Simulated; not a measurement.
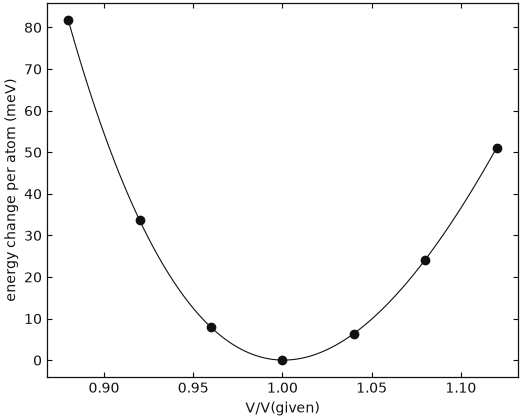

The picture above shows the energy change per atom against V/V(given).

Calculation: plane-wave DFT, scalar-relativistic PAW made under PBE with cores redone for the functional, no dispersion; the given relaxed cell is scaled uniformly, energy at zero smearing counts from the unscaled cell, pressure at the given Fermi-Dirac smearing is positive in compression. Level: BLYP, no spin polarisation.

For which of these solids was it computed?
A. Al, P6/mmm (No. 191), 18.5 Å³/atom
B. Ir, Pm-3m (No. 221), 17.9 Å³/atom
C. Bi, P6/mmm (No. 191), 34.7 Å³/atom

C, Bi: energy change per atom from 0.00 meV to 81.69 meV, V0 34.76 Å³/atom, B0 40.8 GPa. The others give: Al, energy change per atom from 0.00 meV to 50.75 meV, V0 18.49 Å³/atom, B0 48.3 GPa; Ir, energy change per atom from 0 meV to 212 meV, V0 17.9 Å³/atom, B0 209 GPa.

Timing: 21 timed runs behind this (BLYP equation of state) took 0.61 to 6.1 s of wall time each (median 1.1 s), on 2 threads of Arm Neoverse V1 or Arm Neoverse V2. The hosts were shared with other jobs. The program was a development build.
